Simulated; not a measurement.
# LaNi2P2: geometry relaxation (part 2 of 3)

The same run, continued: LaNi2P2 (I4/mmm, 5 atoms in the cell); DFT r2SCAN, scalar-relativistic, plane waves, PAW, spin-polarised; cutoff 500 eV, 10×10×10 k-mesh, Gaussian smearing of 0.05 eV, collinear spins. It belongs to a series of runs on one base structure; here: volume × 1.040.

Geometry of the input (Å; fractional positions):
```
-1.9672  1.9672  5.1977
1.9672  -1.9672  5.1977
1.9672  1.9672  -5.1977
La 0.0000  0.0000  0.0000
Ni 0.7500  0.2500  0.5000
Ni 0.2500  0.7500  0.5000
P  0.3577  0.3577  0.0000
P  0.6423  0.6423  0.0000
```

### Output, continued
```
SCF iter   1: F=—  HF=-19478.881661 eV  |F-HF|=—  |Δ(HF+E_count)|=         —  Δρ=7.72e-4 (↑7.72e-4 ↓7.69e-4)  dr2=1.45e-3  dr2_τ=1.07e-4  dr2_m=5.86e-8  M=-0.000 μB ∫|m|=0.000 μB  β_m=0.30  ethr=1.70e-6  ⟨swp⟩=2.2  Hψ=40757  notcnv=0
eigensolver tolerance schedule calibrated: the retry pair's looser diagonalisation under-reported the residual by θ = 0.33 (0.10/decade); ethr = c·dr2/N_el runs at the constant in force after the calibration composes with the one it found (an armed cap, an earlier calibration), c = 9.6e-2
preconditioner: auto → Kerker (q_TF=auto, 2.188 Å⁻¹)  [metal: Δε(μ)=0.005 eV  Ē_g=8.078 eV  σ=0.050 eV  W_gap=0.05  n_scr=10 (ndim 8)  ℏωp=25.9 eV  f_vac=0.000  D(μ)=3.82/eV (n_scr^D=32)]
spin=Collinear: Kerker preconditioning applied to the charge; magnetization (m = ρ↑ − ρ↓) channel mixes plain (no charge-response kernel on spin).
SCF iter   2: F=—  HF=-19478.881927 eV  |F-HF|=—  |Δ(HF+E_count)|=   2.66e-4  Δρ=2.80e-4 (↑2.80e-4 ↓2.77e-4)  dr2=1.77e-4  dr2_τ=2.45e-6  dr2_m=3.04e-8  M=0.000 μB ∫|m|=0.000 μB  β_m=0.30  ethr=1.70e-6  ⟨swp⟩=2.0  Hψ=10707  notcnv=0  κ⁻¹=1.0e0(r=1)
SCF iter   3: F=—  HF=-19478.881935 eV  |F-HF|=—  |Δ(HF+E_count)|=   8.33e-6  Δρ=1.64e-4 (↑1.64e-4 ↓1.61e-4)  dr2=7.73e-5  dr2_τ=3.18e-7  dr2_m=1.69e-8  M=0.000 μB ∫|m|=0.000 μB  β_m=0.32  ethr=2.98e-7  ⟨swp⟩=2.0  Hψ=9510  notcnv=0  κ⁻¹=1.5e-2(r=2)
SCF iter   4: F=—  HF=-19478.881949 eV  |F-HF|=—  |Δ(HF+E_count)|=   1.44e-5  Δρ=5.79e-5 (↑5.79e-5 ↓5.74e-5)  dr2=8.18e-6  dr2_τ=5.91e-8  dr2_m=1.18e-9  M=0.000 μB ∫|m|=0.000 μB  β_m=0.30  ethr=1.30e-7  ⟨swp⟩=2.0  Hψ=10424  notcnv=0  κ⁻¹=2.2e-3(r=3)
SCF iter   5: F=—  HF=-19478.881956 eV  |F-HF|=—  |Δ(HF+E_count)|=   6.62e-6  Δρ=4.25e-5 (↑4.24e-5 ↓4.25e-5)  dr2=6.28e-6  dr2_τ=2.45e-8  dr2_m=1.90e-11  M=0.000 μB ∫|m|=0.000 μB  β_m=0.72  ethr=1.38e-8  ⟨swp⟩=2.0  Hψ=11369  notcnv=0  κ⁻¹=1.9e-4(r=4)
SCF iter   6: F=—  HF=-19478.881961 eV  |F-HF|=—  |Δ(HF+E_count)|=   5.18e-6  Δρ=3.33e-5 (↑3.32e-5 ↓3.33e-5)  dr2=4.35e-6  dr2_τ=9.38e-9  dr2_m=3.98e-12  M=0.000 μB ∫|m|=0.000 μB  β_m=0.30  ethr=1.06e-8  ⟨swp⟩=1.6  Hψ=8388  notcnv=0  κ⁻¹=5.7e-5(r=5)
SCF iter   7: F=—  HF=-19478.881968 eV  |F-HF|=—  |Δ(HF+E_count)|=   6.61e-6  Δρ=1.22e-5 (↑1.22e-5 ↓1.22e-5)  dr2=1.06e-6  dr2_τ=1.37e-9  dr2_m=1.19e-11  M=0.000 μB ∫|m|=0.000 μB  β_m=0.62  ethr=7.33e-9  ⟨swp⟩=2.0  Hψ=10146  notcnv=0  κ⁻¹=6.6e-6(r=6)
SCF iter   8: F=—  HF=-19478.881969 eV  |F-HF|=—  |Δ(HF+E_count)|=   6.65e-7  Δρ=8.62e-6 (↑8.59e-6 ↓8.62e-6)  dr2=1.37e-7  dr2_τ=4.58e-10  dr2_m=7.17e-12  M=0.000 μB ∫|m|=0.000 μB  β_m=0.59  ethr=1.79e-9  ⟨swp⟩=2.4  Hψ=11221  notcnv=0  κ⁻¹=9.7e-7(r=7)
SCF iter   9: F=—  HF=-19478.881969 eV  |F-HF|=—  |Δ(HF+E_count)|=   3.38e-8  Δρ=5.57e-6 (↑5.57e-6 ↓5.56e-6)  dr2=7.04e-8  dr2_τ=1.20e-10  dr2_m=9.14e-13  M=0.000 μB ∫|m|=0.000 μB  β_m=0.30  ethr=2.31e-10  ⟨swp⟩=1.8  Hψ=8799  notcnv=0  κ⁻¹=8.1e-7(r=8)
SCF iter  10: F=-19478.881969 eV  HF=-19478.881969 eV  |F-HF|=1.21e-8  |Δ(HF+E_count)|=   9.21e-8  Δρ=2.22e-6 (↑2.22e-6 ↓2.17e-6)  dr2=1.48e-8  dr2_τ=3.26e-11  dr2_m=1.59e-12  M=0.000 μB ∫|m|=0.000 μB  ethr=1.19e-10  ⟨swp⟩=8.9  Hψ=53911  notcnv=0
the starting moments were not kept: the SCF closed with an absolute magnetisation of 8.4e-7 μB, where they sum to 0.1 μB in size (2 sites). That is at most 0.1 of that sum. Measured as dr2_m measures the in/out step, that magnetisation stands 1.2e-13 eV from none, at or under the dr2_threshold of 5.0e-7 eV: it is no larger than a step whose dr2_m would equal this threshold.
SCF 2 converged in 10 iterations: F = -19478.881969 eV  dr2 = 1.48e-8
[... from here on the iterations of each SCF are left out, up to the last one ...]
relax step   2: F+E_penalty+E_count = -19478.88196863 eV  Δ(F+E_penalty+E_count) = -2.688e-3 eV  max|allowed force component| = 1.096e-1 eV/Å  Δτ_max = 0.0066 Å  P = -1.195 GPa  Ω = 80.455 Å³  energy of the carried Pulay correction = +2.958e-17 eV  fix = [volume]  reactions: volume -1.195 GPa  (10 SCF iters, dr2 threshold 5.00e-7 eV, accepted)
Basis set: ecut = 500 eV, 2011 PW (Γ), exchange–correlation on 180×180×180 points (64 copies of the dense FFT grid, shifted against one another)
eigensolver tolerance schedule calibrated: the retry pair's looser diagonalisation under-reported the residual by θ = 0.39 (0.22/decade); ethr = c·dr2/N_el runs at the constant in force after the calibration composes with the one it found (an armed cap, an earlier calibration), c = 2.1e-2
preconditioner: auto → Kerker (q_TF=auto, 2.576 Å⁻¹)  [metal: Δε(μ)=0.009 eV  Ē_g=8.085 eV  σ=0.050 eV  W_gap=0.10  n_scr=32 (ndim 8)  ℏωp=25.9 eV  f_vac=0.000  D(μ)=4.02/eV (n_scr^D=32)]
spin=Collinear: Kerker preconditioning applied to the charge; magnetization (m = ρ↑ − ρ↓) channel mixes plain (no charge-response kernel on spin).
the search or the solves at the SCF's close seem to have found levels that the self-consistency loop had missed (the run counts 2). By its estimate they hold under 1e-12 electrons; where the run keeps them, the occupations were computed again with them
the starting moments were not kept: the SCF closed with an absolute magnetisation of 1.7e-6 μB, where they sum to 0.1 μB in size (2 sites). That is at most 0.1 of that sum. Measured as dr2_m measures the in/out step, that magnetisation stands 7.2e-13 eV from none, at or under the dr2_threshold of 5.0e-7 eV: it is no larger than a step whose dr2_m would equal this threshold.
SCF 3 converged in 11 iterations: F = -19478.885274 eV  dr2 = 2.70e-7
relax step   3: F+E_penalty+E_count = -19478.88527372 eV  Δ(F+E_penalty+E_count) = -3.305e-3 eV  max|allowed force component| = 9.171e-2 eV/Å  Δτ_max = 0.0297 Å  P = +0.274 GPa  Ω = 80.455 Å³  fix = [volume]  reactions: volume +0.274 GPa  (11 SCF iters, dr2 threshold 5.00e-7 eV, accepted)
Basis set: ecut = 500 eV, 2027 PW (Γ), exchange–correlation on 180×180×180 points (64 copies of the dense FFT grid, shifted against one another)
eigensolver tolerance schedule calibrated: the retry pair's looser diagonalisation under-reported the residual by θ = 0.35 (0.14/decade); ethr = c·dr2/N_el runs at the constant in force after the calibration composes with the one it found (an armed cap, an earlier calibration), c = 5.4e-2
preconditioner: auto → Kerker (q_TF=auto, 2.188 Å⁻¹)  [metal: Δε(μ)=0.003 eV  Ē_g=8.087 eV  σ=0.050 eV  W_gap=0.04  n_scr=10 (ndim 8)  ℏωp=25.9 eV  f_vac=0.000  D(μ)=3.87/eV (n_scr^D=32)]
spin=Collinear: Kerker preconditioning applied to the charge; magnetization (m = ρ↑ − ρ↓) channel mixes plain (no charge-response kernel on spin).
the starting moments were not kept: the SCF closed with an absolute magnetisation of 2.2e-6 μB, where they sum to 0.1 μB in size (2 sites). That is at most 0.1 of that sum. Measured as dr2_m measures the in/out step, that magnetisation stands 4.6e-13 eV from none, at or under the dr2_threshold of 5.0e-7 eV: it is no larger than a step whose dr2_m would equal this threshold.
SCF 4 converged in 10 iterations: F = -19478.886536 eV  dr2 = 5.74e-9
relax step   4: F+E_penalty+E_count = -19478.88653601 eV  Δ(F+E_penalty+E_count) = -1.262e-3 eV  max|allowed force component| = 1.916e-2 eV/Å  Δτ_max = 0.0127 Å  P = -0.320 GPa  Ω = 80.455 Å³  energy of the carried Pulay correction = -7.395e-18 eV  fix = [volume]  reactions: volume -0.320 GPa  (10 SCF iters, dr2 threshold 5.00e-7 eV, accepted)
preconditioner: auto → Kerker (q_TF=auto, 2.188 Å⁻¹)  [metal: Δε(μ)=0.002 eV  Ē_g=8.086 eV  σ=0.050 eV  W_gap=0.02  n_scr=10 (ndim 8)  ℏωp=25.9 eV  f_vac=0.000  D(μ)=3.94/eV (n_scr^D=32)]
spin=Collinear: Kerker preconditioning applied to the charge; magnetization (m = ρ↑ − ρ↓) channel mixes plain (no charge-response kernel on spin).
the starting moments were not kept: the SCF closed with an absolute magnetisation of 2.3e-7 μB, where they sum to 0.1 μB in size (2 sites). That is at most 0.1 of that sum. Measured as dr2_m measures the in/out step, that magnetisation stands 9.3e-15 eV from none, at or under the dr2_threshold of 2.3e-8 eV: it is no larger than a step whose dr2_m would equal this threshold.
SCF 5 converged in 10 iterations: F = -19478.886628 eV  dr2 = 1.18e-8
relax step   5: F+E_penalty+E_count = -19478.88662793 eV  Δ(F+E_penalty+E_count) = -9.193e-5 eV  max|allowed force component| = 6.248e-4 eV/Å  Δτ_max = 0.0025 Å  P = -0.196 GPa  Ω = 80.455 Å³  energy of the carried Pulay correction = -7.395e-18 eV  fix = [volume]  reactions: volume -0.196 GPa  (10 SCF iters, dr2 threshold 2.29e-8 eV, accepted)
Initial wavefunctions: pseudopotential atomic-orbital guess (no wavefunctions were taken with the density)
iter 1 solved again at ethr=1.34e-7 eV; its pass at ethr=3.10e-3 eV (dr2=7.64e-5 eV) is discarded
SCF iter   1: F=—  HF=-19478.886598 eV  |F-HF|=—  |Δ(HF+E_count)|=         —  Δρ=1.42e-4 (↑1.42e-4 ↓1.42e-4)  dr2=4.50e-5  dr2_τ=2.90e-7  dr2_m=2.97e-13  M=0.000 μB ∫|m|=0.000 μB  β_m=0.30  ethr=1.34e-7  ⟨swp⟩=4.0  Hψ=55882  notcnv=0
preconditioner: auto → Kerker (q_TF=auto, 2.188 Å⁻¹)  [metal: Δε(μ)=0.011 eV  Ē_g=8.091 eV  σ=0.050 eV  W_gap=0.12  n_scr=10 (ndim 8)  ℏωp=25.9 eV  f_vac=0.000  D(μ)=3.89/eV (n_scr^D=32)]
spin=Collinear: Kerker preconditioning applied to the charge; magnetization (m = ρ↑ − ρ↓) channel mixes plain (no charge-response kernel on spin).
SCF iter   2: F=—  HF=-19478.886682 eV  |F-HF|=—  |Δ(HF+E_count)|=   8.41e-5  Δρ=1.40e-4 (↑1.40e-4 ↓1.40e-4)  dr2=4.03e-5  dr2_τ=2.19e-7  dr2_m=1.38e-13  M=-0.000 μB ∫|m|=0.000 μB  β_m=0.30  ethr=7.90e-8  ⟨swp⟩=2.1  Hψ=10594  notcnv=0  κ⁻¹=1.0e0(r=1)
SCF iter   3: F=—  HF=-19478.886677 eV  |F-HF|=—  |Δ(HF+E_count)|=   4.75e-6  Δρ=6.90e-5 (↑6.90e-5 ↓6.90e-5)  dr2=1.10e-5  dr2_τ=5.11e-8  dr2_m=1.16e-13  M=-0.000 μB ∫|m|=0.000 μB  β_m=0.30  ethr=7.08e-8  ⟨swp⟩=2.0  Hψ=8804  notcnv=0  κ⁻¹=3.6e-3(r=2)
SCF iter   4: F=—  HF=-19478.886677 eV  |F-HF|=—  |Δ(HF+E_count)|=   1.83e-7  Δρ=3.69e-5 (↑3.69e-5 ↓3.69e-5)  dr2=3.37e-6  dr2_τ=2.59e-8  dr2_m=6.74e-14  M=-0.000 μB ∫|m|=0.000 μB  β_m=0.30  ethr=1.92e-8  ⟨swp⟩=1.8  Hψ=7798  notcnv=0  κ⁻¹=9.8e-5(r=3)
SCF iter   5: F=—  HF=-19478.886678 eV  |F-HF|=—  |Δ(HF+E_count)|=   1.20e-6  Δρ=1.39e-5 (↑1.39e-5 ↓1.39e-5)  dr2=4.96e-7  dr2_τ=6.39e-9  dr2_m=2.45e-14  M=0.000 μB ∫|m|=0.000 μB  β_m=0.30  ethr=5.92e-9  ⟨swp⟩=2.0  Hψ=8606  notcnv=0  κ⁻¹=2.5e-5(r=4)
SCF iter   6: F=—  HF=-19478.886679 eV  |F-HF|=—  |Δ(HF+E_count)|=   7.01e-7  Δρ=3.45e-6 (↑3.45e-6 ↓3.45e-6)  dr2=1.77e-8  dr2_τ=7.17e-10  dr2_m=3.94e-15  M=0.000 μB ∫|m|=0.000 μB  β_m=0.30  ethr=8.70e-10  ⟨swp⟩=1.8  Hψ=8346  notcnv=0  κ⁻¹=2.8e-6(r=5)
SCF iter   7: F=—  HF=-19478.886679 eV  |F-HF|=—  |Δ(HF+E_count)|=   1.26e-7  Δρ=2.42e-6 (↑2.42e-6 ↓2.42e-6)  dr2=6.17e-9  dr2_τ=5.58e-10  dr2_m=1.88e-15  M=0.000 μB ∫|m|=0.000 μB  β_m=0.30  ethr=3.10e-11  ⟨swp⟩=2.0  Hψ=12016  notcnv=0  κ⁻¹=6.1e-7(r=6)
SCF iter   8: F=—  HF=-19478.886679 eV  |F-HF|=—  |Δ(HF+E_count)|=   1.17e-7  Δρ=2.18e-6 (↑2.18e-6 ↓2.18e-6)  dr2=4.14e-9  dr2_τ=4.05e-10  dr2_m=1.30e-15  M=0.000 μB ∫|m|=0.000 μB  β_m=0.30  ethr=1.08e-11  ⟨swp⟩=2.0  Hψ=10745  notcnv=0  κ⁻¹=3.2e-7(r=7)
SCF iter   9: F=—  HF=-19478.886680 eV  |F-HF|=—  |Δ(HF+E_count)|=   1.41e-7  Δρ=9.56e-7 (↑9.55e-7 ↓9.56e-7)  dr2=8.29e-10  dr2_τ=7.46e-11  dr2_m=6.36e-16  M=-0.000 μB ∫|m|=0.000 μB  β_m=0.30  ethr=7.27e-12  ⟨swp⟩=3.8  Hψ=16158  notcnv=0  κ⁻¹=6.5e-8(r=8)
SCF iter  10: F=—  HF=-19478.886680 eV  |F-HF|=—  |Δ(HF+E_count)|=   2.20e-8  Δρ=5.36e-7 (↑5.35e-7 ↓5.36e-7)  dr2=5.44e-10  dr2_τ=5.08e-12  dr2_m=4.76e-16  M=-0.000 μB ∫|m|=0.000 μB  β_m=0.75  ethr=1.45e-12  ⟨swp⟩=3.0  Hψ=13375  notcnv=0  κ⁻¹=5.3e-7(r=8)
SCF iter  11: F=—  HF=-19478.886680 eV  |F-HF|=—  |Δ(HF+E_count)|=  8.73e-11  Δρ=1.52e-7 (↑1.52e-7 ↓1.51e-7)  dr2=2.88e-11  dr2_τ=5.41e-13  dr2_m=1.41e-16  M=0.000 μB ∫|m|=0.000 μB  β_m=0.30  ethr=1.00e-12  ⟨swp⟩=2.0  Hψ=10029  notcnv=0  κ⁻¹=6.6e-7(r=8)
SCF iter  12: F=—  HF=-19478.886680 eV  |F-HF|=—  |Δ(HF+E_count)|=  3.86e-10  Δρ=1.98e-7 (↑1.98e-7 ↓1.98e-7)  dr2=9.55e-11  dr2_τ=1.80e-13  dr2_m=6.00e-17  M=0.000 μB ∫|m|=0.000 μB  β_m=0.30  ethr=1.00e-12  ⟨swp⟩=1.1  Hψ=7163  notcnv=0  κ⁻¹=5.0e-7(r=8)
SCF iter  13: F=—  HF=-19478.886680 eV  |F-HF|=—  |Δ(HF+E_count)|=  2.69e-10  Δρ=3.39e-7 (↑3.39e-7 ↓3.39e-7)  dr2=3.34e-10  dr2_τ=3.79e-13  dr2_m=1.62e-17  M=0.000 μB ∫|m|=0.000 μB  β_m=0.33  ethr=1.00e-12  ⟨swp⟩=2.0  Hψ=8332  notcnv=0  κ⁻¹=4.3e-7(r=8)
SCF iter  14: F=-19478.886680 eV  HF=-19478.886680 eV  |F-HF|=6.91e-11  |Δ(HF+E_count)|=  2.18e-11  Δρ=1.81e-7 (↑1.81e-7 ↓1.81e-7)  dr2=9.48e-11  dr2_τ=1.10e-13  dr2_m=6.38e-18  M=0.000 μB ∫|m|=0.000 μB  ethr=1.00e-12  ⟨swp⟩=6.0  Hψ=36126  notcnv=0
the starting moments were not kept: the SCF closed with an absolute magnetisation of 8.6e-9 μB, where they sum to 0.1 μB in size (2 sites). That is at most 0.1 of that sum. Measured as dr2_m measures the in/out step, that magnetisation stands 6.7e-18 eV from none, at or under the dr2_threshold of 2.0e-10 eV: it is no larger than a step whose dr2_m would equal this threshold.
SCF 6 converged in 14 iterations: F = -19478.886680 eV  dr2 = 9.48e-11
relax step   6: F+E_penalty+E_count = -19478.88667957 eV  Δ(F+E_penalty+E_count) = -5.164e-5 eV  max|allowed force component| = 6.084e-4 eV/Å  Δτ_max = 0.0000 Å  P = -0.196 GPa  Ω = 80.455 Å³  fix = [volume]  reactions: volume -0.196 GPa  stress off target by 1.20e-2 GPa on what of the cell is left free  SCF on the basis re-selected at this cell (its energy is not comparable with the rows above)  (14 SCF iters)
```

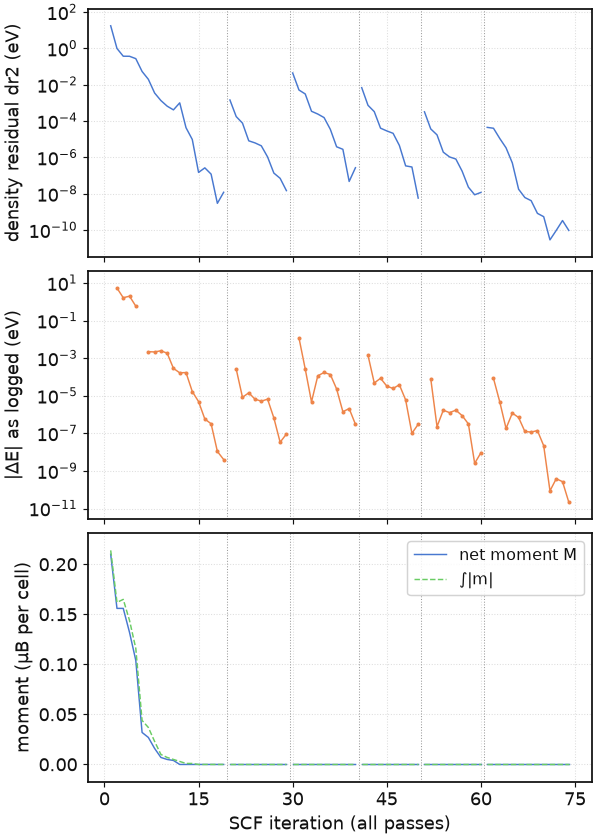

Figure 1. Convergence of the self-consistent field: density residual dr2, size of the energy change and magnetic moment against the SCF iteration. The dotted lines part the SCF passes of the relaxation: geometry steps, rejected trials and re-solves on a re-selected basis. The 6 passes take 10 to 19 iterations each, 74 in all. The net moment goes from 0.2 to 0.0 μB per cell, and ∫|m| falls to zero.

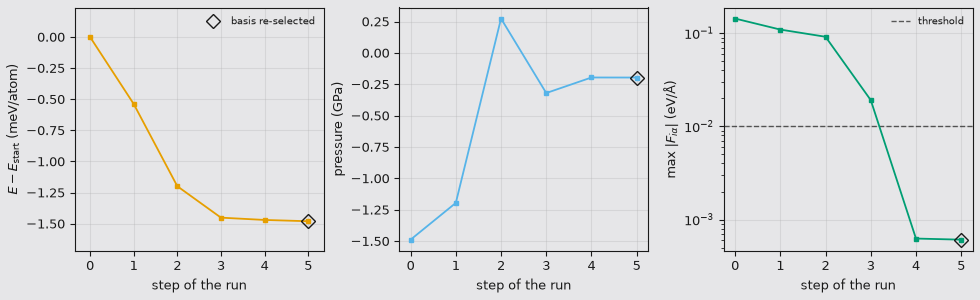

Figure 2. Progress of the relaxation, step by step (the first geometry is step 0 here and step 1 in the log).

The r2SCAN fixed-volume relaxation behind this (5 atoms in its input) needed 3 min on 4 threads of Arm Neoverse V2, with a peak memory of 1.3 GiB. The command was `dft run input.yaml --threads 4 --pin off --max-ram 8192MiB --backend cpu --events-out ev --progress --plain --runs-dir out`. The host was shared with other jobs. The program was a development build.
